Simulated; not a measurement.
## Ti2O: band-structure calculation

Ti2O (P-3m1, 3 atoms in the cell), computed with DFT, PBEsol, PAW with the program's default frozen-core files, scalar-relativistic, no spin polarisation.

It belongs to a series of runs on one base structure; here: volume scaled by 0.75, PAW files.

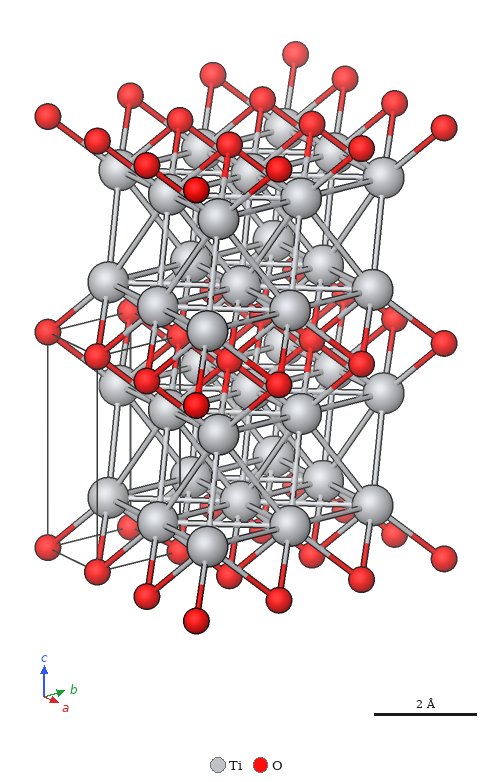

The structure (ball-and-stick view of the cell of the calculation, repeated 3 × 3 × 2, seen slightly off an axis). An atom can appear more than once, as a periodic image.

## Input
```yaml
crystal:
  lattice:
    - [2.6346188668, 0.0, 0.0]
    - [-1.3173094334, 2.2816468679, 0.0]
    - [0.0, 0.0, 4.3402057249]
  atoms:
    - { symbol: Ti, position: [0.6666666667, 0.3333333333, 0.2749224848] }
    - { symbol: Ti, position: [0.3333333333, 0.6666666667, 0.7250775152] }
    - { symbol: O, position: [0.0, 0.0, 0.0] }
kpoints:
  mp_grid: { grid: [14, 14, 8] }
  band_path:
    path:
      - [0.0, 0.0, 0.0]
      - [0.5, 0.0, 0.0]
      - [0.3333333333, 0.3333333333, 0.0]
      - [0.0, 0.0, 0.0]
      - [0.0, 0.0, 0.5]
      - [0.5, 0.0, 0.5]
      - [0.3333333333, 0.3333333333, 0.5]
      - [0.0, 0.0, 0.5]
      - [0.5, 0.0, 0.5]
    npoints: 6
scf:
  occupations: { method: fermi_dirac, width: 0.05 }
hamiltonian:
  xc: pbesol
  pseudopotentials: { kind: paw }
output:
  forces: true
  stress: true
  eigenvalues: true
  populations: true
  write_density: true
  write_potential: true
  elf: true
  volumetric_format: npy
```

Run on 1 thread of AMD EPYC (Zen 5), 32 GiB of memory available, shared host.

Run as:
```bash
dft run input.yaml --threads 1 --pin off --max-ram 3072MiB --backend cpu --events-out ev --progress --plain --runs-dir out
```

## Log
```
Engine: dft, x86_64-unknown-linux-gnu
Pseudopotentials: kind: paw
Pseudopotential: Ti, paw, valence charge 12, recommended cutoff 420 eV (normal), Ti.paw
Pseudopotential: O, paw, valence charge 6, recommended cutoff 420 eV (normal), O.paw
Functional definition: PBEsol
  exchange = pbesol_x
  correlation = pbesol_c
Crystal: 3 atoms, lattice volume = 26.090 Å³
Basis set: ecut = 420 eV, 537 PW (Γ), exchange–correlation on 36×36×60 points (8 copies of the dense FFT grid, shifted against one another)
Bands: 19, of which v1, the nominal top of the filled ones, is band 15 counted from 1 (14 counted from 0)
Symmetry: 12 space group operations
Space group: P-3m1 (ITA 164), of the structure as read, at distance tolerance 3.0e-5 Å
k-points: 168 of 1568
Non-local potential: Ti, projectors of the file, l = 0: 3, l = 1: 2, l = 2: 3, l = 3: 1
Non-local potential: O, projectors of the file, l = 0: 2, l = 1: 2, l = 2: 1
PAW form: soft (Blöchl's): semilocal exchange-correlation on the pseudo side does not see the compensation charge
PAW frozen core: Ti, regenerated for the run's functional, and the local potential with it (the file was generated under x = pbe(κ = 0.804, μ = 0.2195149727645171), c = pbe(β = 0.06672455060314922))
PAW frozen core: O, regenerated for the run's functional, and the local potential with it (the file was generated under x = pbe(κ = 0.804, μ = 0.2195149727645171), c = pbe(β = 0.06672455060314922))
PAW one-centre angular grid: Ti, 590 points (default); XC on 64 Gauss nodes
PAW one-centre angular grid: O, 110 points (default); XC on 64 Gauss nodes
Initial density: superposition of atomic densities (neutral atoms: chi_scale 0, normalization atom), corrected by the library's trained network
Initial wavefunctions: pseudopotential atomic-orbital guess
Functional: x = pbesol(κ = 0.804, μ = 0.12345679012345678), c = pbesol(β = 0.046)
SCF iter   1: F=—  HF=-5509.180711 eV  |F-HF|=—  |Δ(HF+E_count)|=         —  Δρ=2.17e-2  dr2=1.49e-1  ethr=1.77e-3  ⟨swp⟩=4.5  Hψ=12576  notcnv=0
preconditioner: auto → none  [metal: Δε(μ)=0.024 eV  Ē_g=21.349 eV  σ=0.050 eV  W_gap=0.12  n_scr=8 (ndim 8)  ℏωp=37.1 eV  f_vac=0.000  D(μ)=0.94/eV (n_scr^D=2)  sad-step TF]
SCF iter   2: F=—  HF=-5509.152345 eV  |F-HF|=—  |Δ(HF+E_count)|=   2.84e-2  Δρ=1.21e-2  dr2=5.94e-2  ethr=4.96e-4  ⟨swp⟩=2.0  Hψ=5169  notcnv=0
SCF iter   3: F=—  HF=-5509.137129 eV  |F-HF|=—  |Δ(HF+E_count)|=   1.52e-2  Δρ=3.16e-3  dr2=4.61e-3  ethr=1.98e-4  ⟨swp⟩=2.2  Hψ=5338  notcnv=0
SCF iter   4: F=—  HF=-5509.136016 eV  |F-HF|=—  |Δ(HF+E_count)|=   1.11e-3  Δρ=5.53e-4  dr2=5.97e-5  ethr=1.54e-5  ⟨swp⟩=2.0  Hψ=4992  notcnv=0
SCF iter   5: F=—  HF=-5509.136016 eV  |F-HF|=—  |Δ(HF+E_count)|=   4.52e-7  Δρ=1.69e-4  dr2=6.80e-6  ethr=1.99e-7  ⟨swp⟩=2.0  Hψ=5223  notcnv=0
SCF iter   6: F=—  HF=-5509.136017 eV  |F-HF|=—  |Δ(HF+E_count)|=   6.83e-7  Δρ=4.45e-5  dr2=2.79e-7  ethr=2.27e-8  ⟨swp⟩=2.0  Hψ=4499  notcnv=0
SCF iter   7: F=-5509.136017 eV  HF=-5509.136017 eV  |F-HF|=3.09e-9  |Δ(HF+E_count)|=   2.22e-7  Δρ=5.93e-6  dr2=5.28e-9  ethr=3.33e-10  ⟨swp⟩=8.0  Hψ=19906  notcnv=0
SCF 1 converged in 7 iterations: F = -5509.136017 eV  dr2 = 5.28e-9
  greatest PAW one-centre occupation: 0.999 electrons in one spin orbital (limit 2), on the Ti atom at site 1 (counted from 0), in its partial waves of l = 0
```

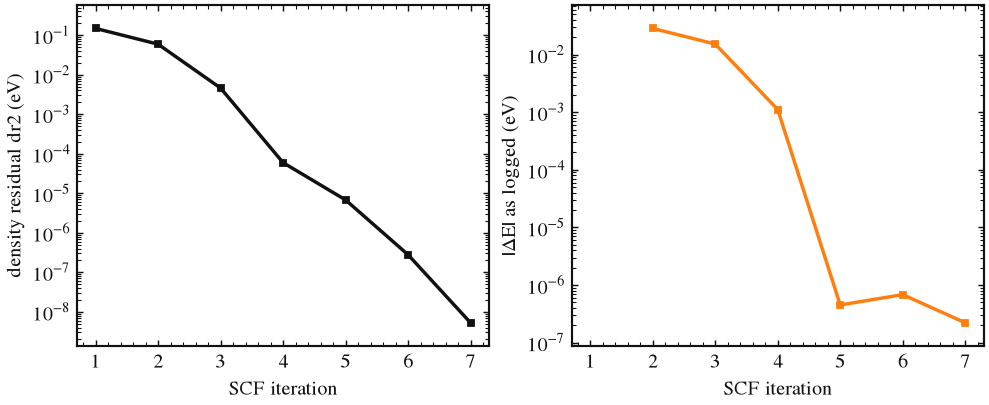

Convergence of the self-consistent field: density residual dr2 and size of the energy change against the SCF iteration. The residual falls at every step.

```
NSCF: frozen V_eff on 49 k-points
SCF converged after 7 iterations
Free energy (F): -5509.136017 eV
Harris-Foulkes:  -5509.136017 eV  (|F-HF|=3.09e-9)
Internal energy: -5509.127190 eV  (E = F + TS)
E sigma→0 (E₀):  -5509.131604 eV
Entropy (-TS):   -0.008826 eV (-2.942 meV/atom)
Fermi energy:    21.910400 eV
--- Per-component energies (eV) ---
  E_band       = -64.899618
  E_kinetic    = 756.157828
  E_local      = -1294.847206  (includes V_loc(G=0)·N_el)
  E_nonlocal   = 69.113476
  E_hartree    = 570.090152
  E_xc         = -277.157893
  E_vxc        = -351.178975  (∫ρ·V_xc dr)
  E_paw        = -2202.785088  (= ΣΔE_a)
  E_vpaw       = -384.325676  (= ΣTr[D̂ρ^β])
  E_aug_tail   = 0.002857  (compensation charges beyond the density's cutoff)
  E_ewald      = -3130.015372
  E_core_change = 0.314057  (= ΣΔE_core)
  E_smearing   = -0.008826  (= −TS)
  E_closure    = -0.000000  (closes the sum)
  Σ components = -5509.136017   (vs F -5509.136017, Δ=0.00e0)
--- Forces (eV/Å), atoms counted from 1 ---
  atom   1  Ti     0.00000000     0.00000000    -0.00056774
  atom   2  Ti    -0.00000000    -0.00000000     0.00056774
  atom   3  O      0.00000000     0.00000000     0.00000000
  max |Σ_I F_I| component: 1.85e-17 eV/Å
--- Stress (GPa, compression-positive) ---
      116.105532       0.000000       0.000000
        0.000000     116.105532      -0.000000
        0.000000      -0.000000     116.233131
  P = ⅓ Tr σ = 116.1481 GPa (1161.481 kbar)
--- Band table (eV; the first three rows and the last of 168) ---
  k-point 0: bands = ["-34.6562", "-34.1588", "-12.3394", "-10.2214", "-10.2214", "-10.0955", "-9.9972", "-9.9972", "-0.3119", "12.6800", "14.7152", "14.7152", "18.8684", "21.4824", "22.0907", "22.5293", "22.5293", "23.2925", "23.2925"]
  k-point 1: bands = ["-34.6419", "-34.1745", "-12.2641", "-10.2177", "-10.2177", "-10.1946", "-10.0008", "-10.0008", "-0.2698", "12.6273", "14.6921", "14.6921", "18.9420", "21.2092", "22.4666", "22.4666", "22.4842", "23.2553", "23.2553"]
  k-point 2: bands = ["-34.6026", "-34.2171", "-12.0464", "-10.4683", "-10.2084", "-10.2084", "-10.0100", "-10.0100", "-0.1686", "12.5037", "14.6377", "14.6377", "19.0915", "20.9685", "22.2329", "22.2329", "23.0702", "23.6303", "23.6303"]
  k-point 167: bands = ["-34.0869", "-34.0677", "-11.6146", "-11.5794", "-11.2606", "-11.2404", "-10.3101", "-10.2893", "0.3106", "12.4248", "12.8019", "13.5703", "19.7432", "21.1542", "21.2319", "23.2808", "24.1433", "24.2945", "25.8337"]
--- Löwdin populations: 3 sites ---
  site symbol       q [e]
     0     Ti     11.6492
     1     Ti     11.6492
     2      O      6.5046
  spilling = 0.006564 (of n_electrons = 30.000000)
```

## File rho_z.tsv
```
# z_ang	rho[e/angstrom^3]
# format = dft-planar-average/11
# lattice	2.634618867	0.000000000	0.000000000
# lattice	-1.317309433	2.281646868	0.000000000
# lattice	0.000000000	0.000000000	4.340205725
# sites	3
# site	22	1.317309433	0.760548956	1.193220142
# site	22	0.000000000	1.521097912	3.146985582
# site	8	0.000000000	0.000000000	0.000000000
0.000000	1.272825e0
0.144674	1.204277e0
0.289347	1.029433e0
0.434021	8.611174e-1
0.578694	8.591353e-1
0.723368	1.083341e0
0.868041	1.435626e0
1.012715	1.751682e0
1.157388	1.905580e0
1.302062	1.845663e0
1.446735	1.578189e0
1.591409	1.178270e0
1.736082	7.855859e-1
1.880756	5.176525e-1
2.025429	3.939824e-1
2.170103	3.638827e-1
2.314776	3.939824e-1
2.459450	5.176525e-1
2.604123	7.855859e-1
2.748797	1.178270e0
2.893470	1.578189e0
3.038144	1.845663e0
3.182818	1.905580e0
3.327491	1.751682e0
3.472165	1.435626e0
3.616838	1.083341e0
3.761512	8.591353e-1
3.906185	8.611174e-1
4.050859	1.029433e0
4.195532	1.204277e0
```

## File v_z.tsv
```
# z_ang	v_es[eV]	v_tot[eV]
# format = dft-planar-average/11
# xc	pbesol
# density_cutoff_ev	1680
# datasets	Ti=:simpson_from_first_knot:soft:shift=-797321	O=:simpson_from_first_knot:soft:shift=-234619
# lattice	2.634618867	0.000000000	0.000000000
# lattice	-1.317309433	2.281646868	0.000000000
# lattice	0.000000000	0.000000000	4.340205725
# sites	3
# site	22	1.317309433	0.760548956	1.193220142
# site	22	0.000000000	1.521097912	3.146985582
# site	8	0.000000000	0.000000000	0.000000000
0.000000	8.566418e0	-5.762804e0
0.144674	8.863924e0	-5.355286e0
0.289347	9.334538e0	-4.680237e0
0.434021	9.344648e0	-4.539654e0
0.578694	9.201630e0	-4.684656e0
0.723368	8.419985e0	-5.602690e0
0.868041	6.865972e0	-7.407558e0
1.012715	5.829957e0	-8.711179e0
1.157388	5.516706e0	-9.181370e0
1.302062	5.963513e0	-8.684300e0
1.446735	7.175000e0	-7.166137e0
1.591409	9.140719e0	-4.637064e0
1.736082	1.171565e1	-1.314788e0
1.880756	1.450355e1	2.243143e0
2.025429	1.684079e1	5.109995e0
2.170103	1.783615e1	6.263500e0
2.314776	1.684079e1	5.109995e0
2.459450	1.450355e1	2.243143e0
2.604123	1.171565e1	-1.314788e0
2.748797	9.140719e0	-4.637064e0
2.893470	7.175000e0	-7.166137e0
3.038144	5.963513e0	-8.684300e0
3.182818	5.516706e0	-9.181370e0
3.327491	5.829957e0	-8.711179e0
3.472165	6.865972e0	-7.407558e0
3.616838	8.419985e0	-5.602690e0
3.761512	9.201630e0	-4.684656e0
3.906185	9.344648e0	-4.539654e0
4.050859	9.334538e0	-4.680237e0
4.195532	8.863924e0	-5.355286e0
```

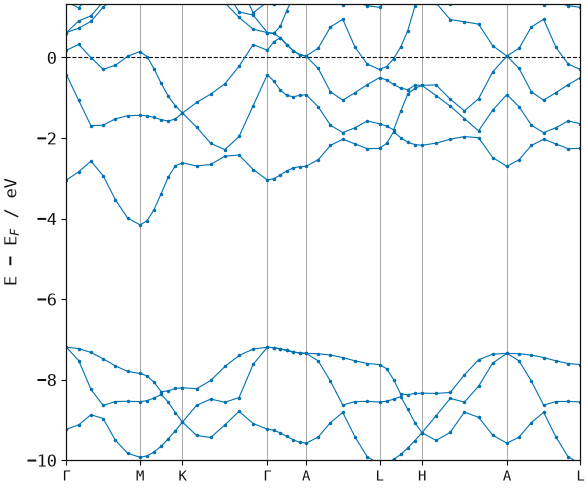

Band structure along Γ–M–K–Γ–A–L–H–A–L, with energies from the Fermi level. Bands cross the Fermi level: a metal at this level of theory.

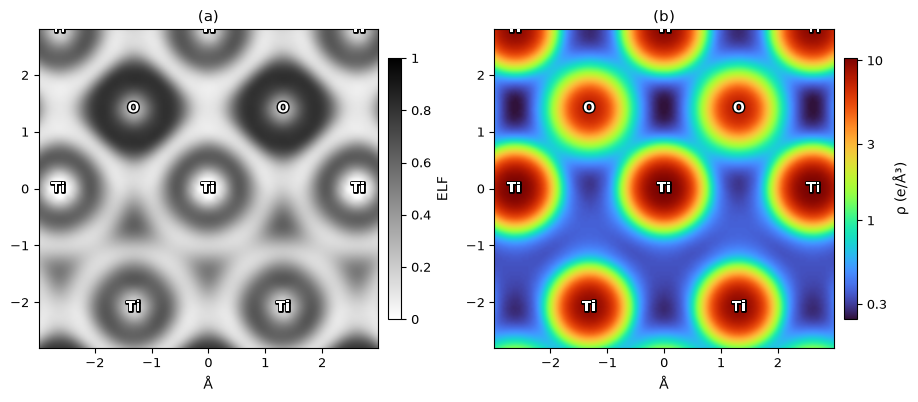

(a) ELF; (b) valence charge density (pseudo) on the (011̄) plane of the conventional cell. The section cuts through Ti and O sites. Ti–O (1.93 Å): the density is about 0.71 e/Å³ at the midpoint; the ELF peaks at about 0.80 in the valence shell of O, 0.6 Å from its nucleus, and drops to about 0.15 between the two atoms; no shared pair; the contact is polar. Ti–Ti (2.48 Å): ρ at the midpoint is about 0.35 e/Å³; the ELF is about 0.15 at the midpoint; no shared electron pair. Ti–Ti (2.63 Å): the density is about 0.29 e/Å³ at the midpoint; the ELF is about 0.20 at the midpoint (no shared electron pair). Away from the nuclei the density in this plane falls to 0.24 e/Å³ at its lowest. The strong features right at Ti lie inside the PAW spheres (semicore, d or f shells) and say nothing about bonding. The fields are those of the smooth PAW valence density.

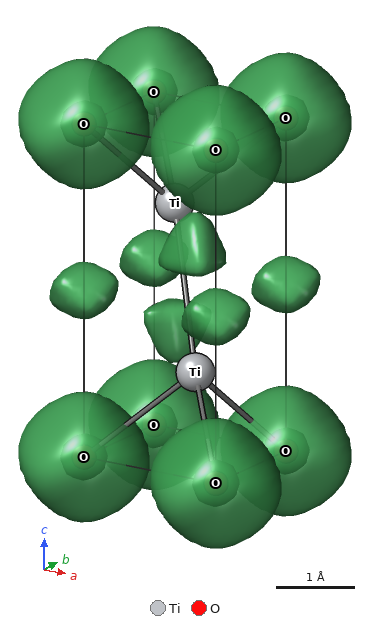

Isosurface of the electron localisation function at 0.6 (green), seen slightly off an axis. Core shells and regions of very low density are left out. Sticks mark near contacts. The outline is the cell set on symmetry axes. Along the contacts the grid gives the following. Ti–O (1.93 Å): the ELF peaks at about 0.80 in the valence shell of O, 0.6 Å from its nucleus, and drops to about 0.15 between the two atoms; no shared pair; the contact is polar. Ti–Ti (2.48 Å): the ELF is about 0.15 at the midpoint; no shared electron pair.

## Summary

- outcome: converged
- space group (tolerance 0.01 Å): P-3m1 (164)
- electrons treated: 30
- free energy: −5509.1360 eV
- Fermi energy: 21.910 eV
- pressure: 116.15 GPa
- electronic character: metal
- largest force (length of the vector): 0.001 eV/Å
- wall time: 2.8 s
- peak memory: 0.42 GiB

## Remarks

The cell is under a pressure of 116 GPa at this level, so it is not at its volume of zero pressure.
